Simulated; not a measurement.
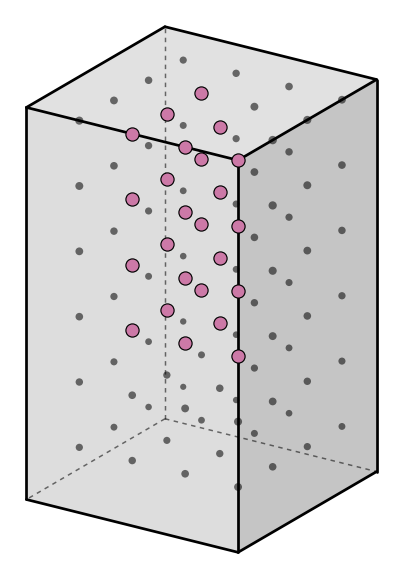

The Γ-centred 4×4×6 k-point mesh of a calculation on MgS (DFT PBE, scalar-relativistic, plane waves, PAW), folded into the first Brillouin zone of the 8-atom cell that was run; each point of the zone's surface is drawn once. One point of each star is marked in colour. Space group P4_2/mnm. The structure was generated and need not be a known form of this composition.

```xyz
8
Lattice="6.8619 0.0000 0.0000 0.0000 6.8619 0.0000 0.0000 0.0000 4.0925" Properties=species:S:1:pos:R:3 pbc="T T T"
Mg    4.6246    4.6246    0.0000
Mg    5.6683    1.1937    2.0462
Mg    2.2373    2.2373    0.0000
Mg    1.1937    5.6683    2.0462
S     5.5692    5.5692    2.0462
S     4.7236    2.1383    0.0000
S     1.2927    1.2927    2.0462
S     2.1383    4.7236    0.0000
```

**To how many irreducible points do the crystal's point group and time reversal reduce the mesh (magnetic order left aside)?**

24 of 96.

**List one member of each star with its weight, in the reciprocal vectors of this cell.**

| k₁ | k₂ | k₃ | weight |
| --- | --- | --- | --- |
| 0 | 0 | 0 | 1 |
| 1/4 | 0 | 0 | 4 |
| 0 | 0 | 1/6 | 2 |
| 1/4 | 1/4 | 0 | 4 |
| 1/4 | 0 | 1/6 | 8 |
| 1/4 | 1/4 | 1/6 | 8 |
| 1/2 | 0 | 0 | 2 |
| 0 | 0 | 1/3 | 2 |
| 1/2 | 1/4 | 0 | 4 |
| 1/2 | 0 | 1/6 | 4 |
| 1/4 | 0 | 1/3 | 8 |
| 1/2 | 1/4 | 1/6 | 8 |
| 1/4 | 1/4 | 1/3 | 8 |
| 1/2 | 1/2 | 0 | 1 |
| 1/2 | 0 | 1/3 | 4 |
| 1/2 | 1/2 | 1/6 | 2 |
| 1/2 | 1/4 | 1/3 | 8 |
| 0 | 0 | 1/2 | 1 |
| 1/4 | 0 | 1/2 | 4 |
| 1/2 | 1/2 | 1/3 | 2 |
| 1/4 | 1/4 | 1/2 | 4 |
| 1/2 | 0 | 1/2 | 2 |
| 1/2 | 1/4 | 1/2 | 4 |
| 1/2 | 1/2 | 1/2 | 1 |

**How fine is the mesh?**

Spacing |bᵢ|/nᵢ = 0.229, 0.229, 0.256 1/Å (2π included).

The PBE cell relaxation behind this (8 atoms in its input) took 29 s of wall time on one thread of AMD EPYC 9R14 (Zen 4), with a peak memory of 0.5 GiB. Command: `dft run input.yaml --threads 1 --pin off --max-ram 2560MiB --backend cpu --events-out ev --progress --plain --runs-dir out`. The host was shared, and the program was a development build.
